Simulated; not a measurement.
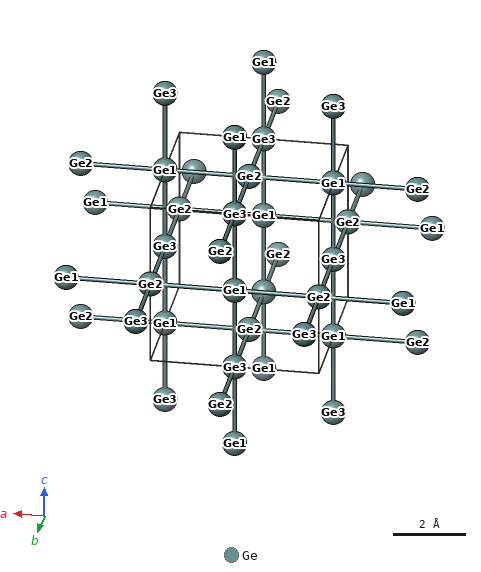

Solid Ge (a generated structure, set up in Im-3m) (coarse preliminary run), before the relaxation. The picture is a ball-and-stick view of the conventional cell (2 times the calculation's cell), seen from a free direction. Lengths and directions refer to the drawn axes.

Computed with DFT PBE, scalar-relativistic, plane waves, PAW.

Input
```yaml
crystal:
  lattice:
    - [-2.4, 2.4, 2.4]
    - [2.4, -2.4, 2.4]
    - [2.4, 2.4, -2.4]
  atoms:
    - { symbol: Ge, position: [0.5, 0.0, 0.5] }
    - { symbol: Ge, position: [0.5, 0.5, 0.0] }
    - { symbol: Ge, position: [0.0, 0.5, 0.5] }
basis:
  ecutwfc: 420
kpoints:
  mp_grid: { grid: [6, 6, 6] }
hamiltonian:
  xc: pbe
scf:
  occupations: { method: gaussian, width: 0.1 }
  lower_state_search: "off"
output:
  forces: true
  stress: true
  eigenvalues: true
relax:
  adjacent_minimum: "off"
  f_tol: 0.04
  max_steps: 70
  cell: { stress_tol: 0.4 }
```

Launched with:
```bash
dft run input.yaml --threads 1 --pin off --max-ram 2048MiB --backend cpu --events-out ev --progress --plain --runs-dir out
```

Q: What does the optimiser find from here?

A: After 4 accepted moves (6 points after the start) the energy has fallen by 299 meV per atom. All forces vanish by symmetry, so only the cell relaxes. The pressure goes from 22.52 to 0.10 GPa. The SCF was repeated twice at an unchanged geometry on a basis and grid sized afresh for the cell, which shifted the energy by 5.0 meV per atom at most. The atoms keep their places relative to the cell (all moves are under 0.005 Å). The volume changes by +28.8 %, with a = b = c 4.800 → 5.223 Å (+8.8 %). Near-neighbour distances that change, for instance: Ge1–Ge2 2.400 → 2.611 Å. The space group stays Im-3m (No. 229). Cost: 10 s on 1 thread of Arm Neoverse V2, on a shared host, peak memory 0.4 GiB.

The structure at the end:

```
CELL_PARAMETERS angstrom
-2.61137 2.61137 2.61137
2.61137 -2.61137 2.61137
2.61137 2.61137 -2.61137
ATOMIC_POSITIONS crystal
Ge 0.50000 0.00000 0.50000
Ge 0.50000 0.50000 0.00000
Ge 0.00000 0.50000 0.50000
```

After the run, drawn alike:

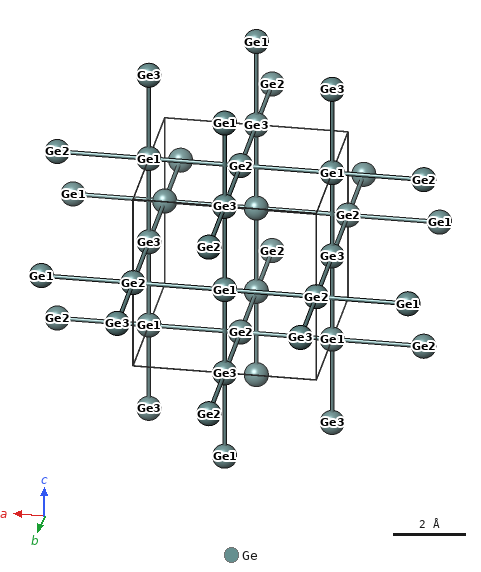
